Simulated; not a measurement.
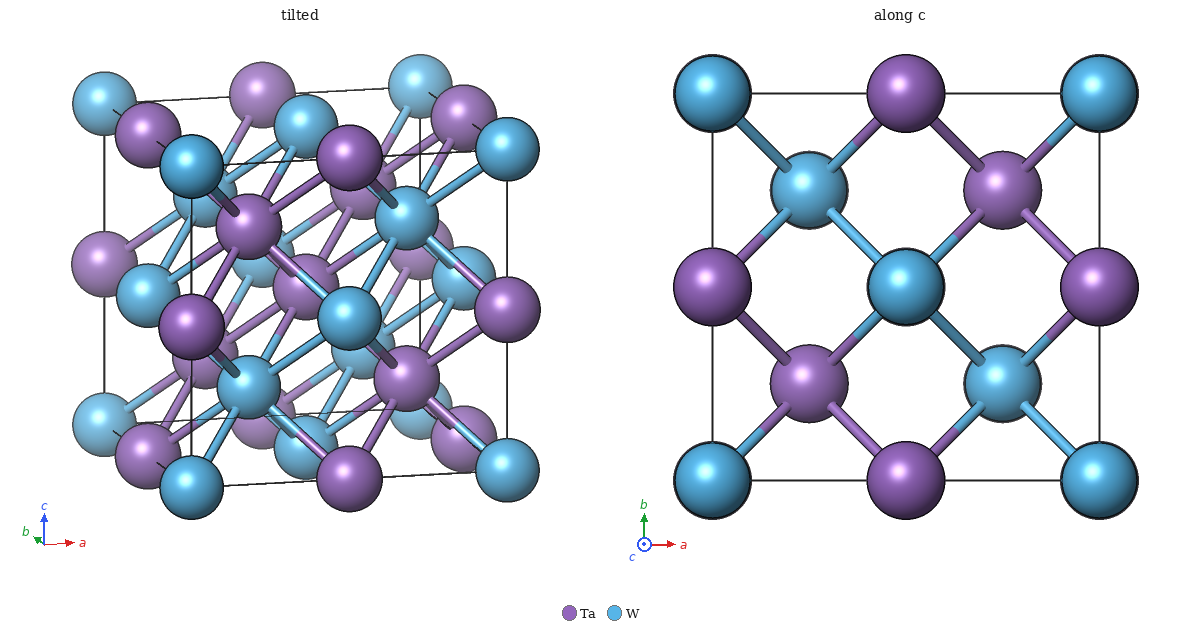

An orthographic ball-and-stick view of the structure, slightly off an axis and along the c axis. The parallelepiped is the conventional unit cell.

TaW, space group Fd-3m (No. 227), a = 6.479 Å, b = 6.479 Å, c = 6.479 Å, α = 90.00°, β = 90.00°, γ = 90.00°. The starting point was a random cell made by a generator, so it need not be a real form of the compound. Earlier steps of the study, as a rule a relaxation of our own, may have changed the cell and positions, so they can lie some per cent off the listed ones. It went into a calculation with the program.

This one geometry was computed with an electronic-structure code (DFT, plane waves, PAW) at three levels of theory: PBE, PBEsol and r2SCAN.

> Which level gives the highest pressure at this volume, and what does that say about its equilibrium volume?

Highest: PBE (0.0 GPa), which points to the largest equilibrium volume. Lowest, with the smallest volume: PBEsol (-7.7 GPa). Levels within 0.5 GPa of each other can't be told apart.

> How does the band gap change with the level of theory?

All levels give a metal.

> Collect the results in a table.

| level | cutoff (eV) | k-mesh of the run's cell | gap (eV) | pressure (GPa) |
| --- | --- | --- | --- | --- |
| PBE | 420 | 12×12×12 | metal | 0.0 |
| PBEsol | 420 | 12×12×12 | metal | -7.7 |
| r2SCAN | 500 | 12×12×12 | metal | -3.6 |

Gaps are taken on the k-mesh or band path of each run.

Wall times with 4 atoms in the input: PBEsol single point, 68 s; PBE single point, 70 s; r2SCAN single point, 86 s. They ran on one thread of Arm Neoverse V2. Launch command: `dft run input.yaml --threads 1 --pin off --max-ram 2560MiB --backend cpu --events-out ev --progress --plain --runs-dir out`. This isn't a like-for-like benchmark. The hosts were shared, and the program was a development build.
